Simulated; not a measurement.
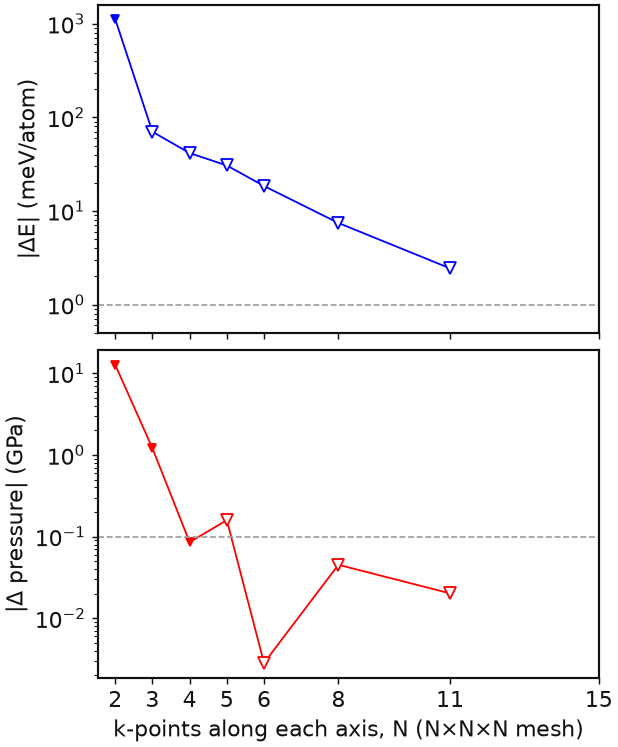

Convergence test: the k-point mesh is varied and all else is held.
System: As (R-3m, 2 atoms in the cell).
Method: DFT, LDA (PW92), plane waves (420 eV) with PAW, scalar-relativistic; Fermi–Dirac smearing of 0.1 eV.
ΔE is the free energy less its value at the densest setting, 15×15×15.
Dashed lines or grey bands mark the tolerance: 1 meV/atom and 0.1 GPa.
On logarithmic panels, open markers lie below the reference value and filled ones above.

From which setting is the free energy converged to 1 meV/atom?

The free energy at the last setting but one, 11×11×11, is still more than 1 meV/atom from the densest setting's value, so the scan doesn't show it converged. It is off by 1100 meV/atom at 2×2×2, 31 meV/atom at 5×5×5 and 2.4 meV/atom at 11×11×11.

How does the pressure behave (tolerance 0.1 GPa)?

The pressure is within 0.1 GPa of the densest setting's value from 6×6×6 on. The agreement at 4×4×4 is by chance. It is off by 13 GPa at 2×2×2, 0.086 GPa at 4×4×4 and 0.16 GPa at 5×5×5.

Timing: 8 timed runs behind this (inputs of 2 atoms) took 0.31 to 6.7 s of wall time each (median 0.72 s), on 2 threads of Arm Neoverse V1. Launch command: `dft run input.yaml --threads 2 --pin off --max-ram 5120MiB --backend cpu --events-out ev --progress --plain --runs-dir out`. The hosts were shared with other jobs. The program was a development build.
